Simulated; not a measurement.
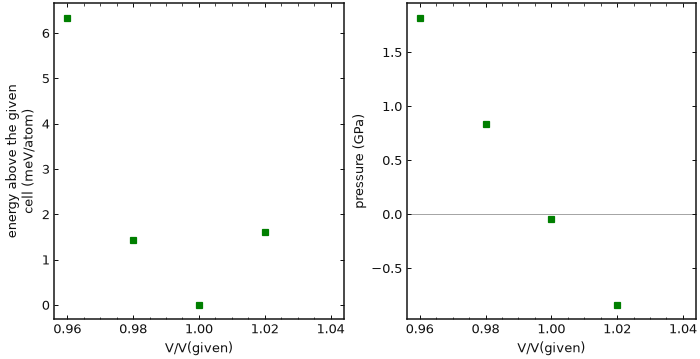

The picture above shows the energy above the given cell and pressure against V/V(given) for EuSe, space group Fm-3m (No. 225) (cell built by us, not taken from a database).

Cell as given: a = 4.374 Å, b = 4.374 Å, c = 4.374 Å, α = 60.00°, β = 60.00°, γ = 60.00°; 2 atoms.

How it was computed, with an electronic-structure code: plane-wave density functional theory, PAW datasets, Gaussian smearing 0.05 eV: equation of state, the given zero-pressure cell scaled in volume with shape and atoms relaxed (as far as symmetry leaves them free). Level: RPBE with D4, collinear spin. Hubbard U_eff: Eu 6 eV. The state reached is ferromagnetic.

- exact exchange fraction: 0
- fraction rule: fixed
- exchange screening: 0 1/Å
- wave cutoff: 420 eV
- k mesh: 6×6×6

V(given) is 29.59 Å³/atom.

The point at V/V(given) 1.04 is left out of the plot. What does the calculation give there?

```tsv
V/V(given)	energy above the given cell (meV/atom)	pressure (GPa)
1.04	6.04	-1.56
```

Note: no spin-orbit coupling, which matters for these elements; state of the open shells carried from another run.

Cost: 5 of the runs behind this (inputs of 2 atoms) needed 0.78 to 0.92 s of wall time each (median 0.85 s), on 4 threads of AMD EPYC 9R45 (Zen 5). Launch command: `dft run input.yaml --threads 4 --pin off --max-ram 6144MiB --backend cpu --events-out ev --progress --plain --runs-dir out`. The hosts were shared with other jobs. The program was a development build.
